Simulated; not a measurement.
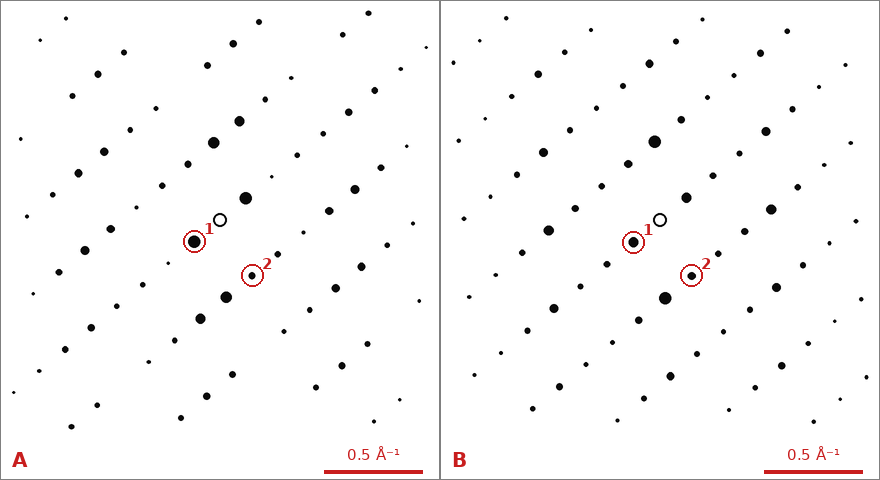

Kinematic electron diffraction patterns (300 kV, B = 0.5 Å², same scale) along [010] of the run's own cell, for the start and the end of one relaxation of MnCl2 with DFT, PAW plane waves, lda, spin-orbit. k mesh 6×6×6. The start is a generated model structure, and the relaxation ends in the nearest stationary point of its symmetry, not necessarily the ground state. Spot 1 is 0 0 -1 and spot 2 is -1 0 0 in both.

Start structure:

```
CELL_PARAMETERS angstrom
1.78629 3.09395 0.00000
-1.78629 3.09395 0.00000
0.00000 -2.06263 5.82678
ATOMIC_POSITIONS crystal
Cl 0.27300 0.27300 0.81900
Cl 0.72700 0.72700 0.18100
Mn 0.00000 0.00000 0.00000
```

**Which pattern belongs to the start structure, and which to the relaxed one?**

A is the start: its cell gives d(1) = 5.827 Å, d(2) = 3.047 Å and an angle of 80.0°. B is the relaxed structure, with d(1) = 5.673 Å (-2.6 %), d(2) = 3.046 Å (-0.0 %) and 79.7°.

**Name reflections whose intensity changes strongly on relaxation.**

2 0 1 comes into sight; 1 0 -2 goes from 0.13 to 8.3 % of the strongest spot; 0 0 4 goes from 2.4 to 27 % of the strongest spot; 1 0 2 goes from 46 to 13 % of the strongest spot.

**Summarise the relaxation behind the change.**

The volume changed by -2.5 % to 20.93 Å³ an atom; with the mean shift removed, the atoms moved by up to 0.34 Å relative to the cell; the space group stayed R-3m (No. 166); the free energy fell by 290 meV an atom. Relaxed cell: a = 3.575 Å, b = 3.575 Å, c = 6.036 Å, α = 107.22°, β = 107.22°, γ = 60.00°.

The run behind this (3 atoms in its input) needed 6.9 min of wall time on 2 threads (processor not recorded). Command: `dft run input.yaml --threads 2 --pin off --max-ram 2560MiB --backend cpu --events-out ev --progress --plain --runs-dir out`. The program was a development build.
